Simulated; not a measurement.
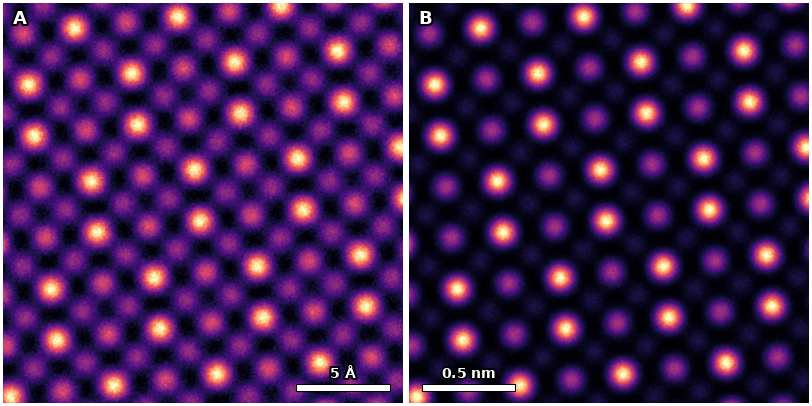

Two simulated images of the same area of InGaP2 (I-42d, No. 122) along [100], with a probe of 1.13 Å. One is incoherent Z contrast (Z^1.7 per atom), the other the projected potential of neutral atoms blurred by the probe (iDPC-like, thin sample). Brightness is counted from the darkest point of the image. Shot noise was added. Atomic positions: the end point of a relaxation with the program, DFT, r2SCAN+rVV10, plane waves, PAW.

Which panel is which, and how can one tell?

B is the Z-contrast image and A the potential image. The columns of 1 P per repeat reach about 12 % of the brightest peak (1 In) in B but about 41 % in A, mainly since the potential grows much more slowly with atomic number.

A run of the r2SCAN+rVV10 relaxation behind this (8 atoms in its input) needed 95 s of wall time on 2 threads of AMD EPYC 7R13 (Zen 3), with a peak memory of 1.6 GiB. The host was shared, and the program was a development build.
